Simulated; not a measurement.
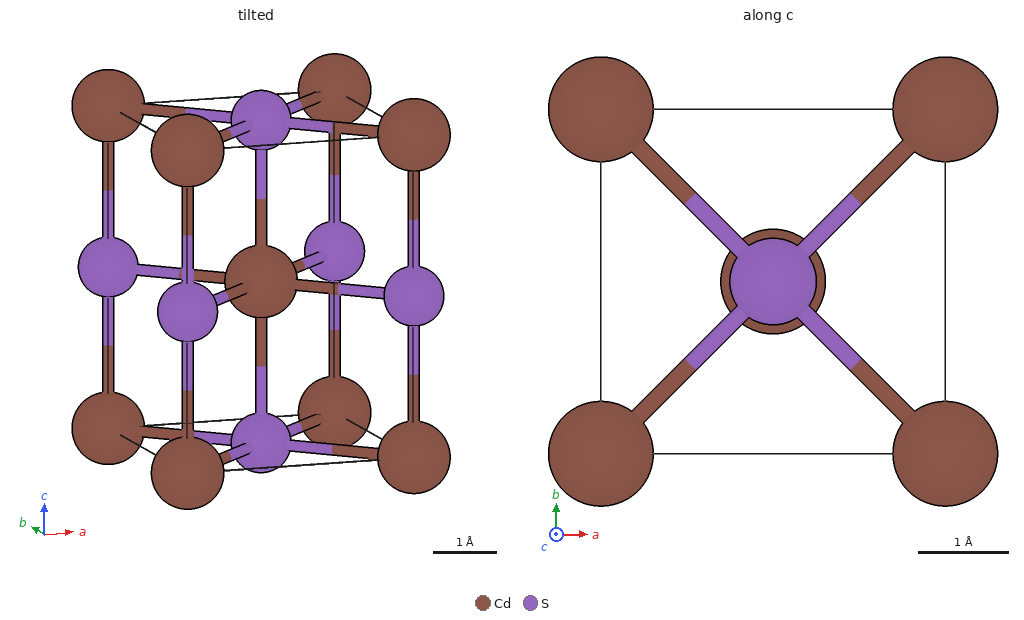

An orthographic ball-and-stick view of the structure, slightly off an axis and along the c axis. The parallelepiped is the conventional unit cell.

CdS, space group I4/mmm (No. 139), a = 3.856 Å, b = 3.856 Å, c = 5.290 Å, α = 90.00°, β = 90.00°, γ = 90.00°. The model was built from a structure type filled with these elements by a generator (whether the compound takes this form wasn't checked). The cell was then strained or its atoms displaced on purpose. A calculation with the program used it as input.

This one geometry was computed with an electronic-structure code (DFT, plane waves, PAW) at three levels of theory: r2SCAN, PBE and HSE06. It was relaxed with r2SCAN and then strained.

**Which level gives the highest pressure at this volume, and what does that say about its equilibrium volume?**

Highest: PBE (4.5 GPa), which points to the largest equilibrium volume. Lowest, with the smallest volume: r2SCAN (2.9 GPa) and HSE06 (2.8 GPa). Levels within 0.5 GPa of each other can't be told apart.

**How does the band gap change with the level of theory?**

PBE: a gap of 0.08 eV, indirect; r2SCAN: a gap of 0.56 eV, indirect; HSE06: a gap of 1.06 eV, indirect.

**Collect the results in a table.**

| level | cutoff (eV) | k-mesh of the run's cell | gap (eV) | pressure (GPa) |
| --- | --- | --- | --- | --- |
| r2SCAN | 500 | 8×8×8 | 0.56 | 2.9 |
| PBE | 420 | 8×8×8 | 0.08 | 4.5 |
| HSE06 | 420 | 6×6×6 | 1.06 | 2.8 |

Gaps are taken on the k-mesh, the band path or extra points of each run.

Wall time of the runs with 2 atoms in the input: PBE single point, 2.5 s; r2SCAN single point, 5.7 s; HSE06 single point, 83 s. They ran on 2 threads (processor not recorded). This isn't a like-for-like benchmark. The program was a development build.
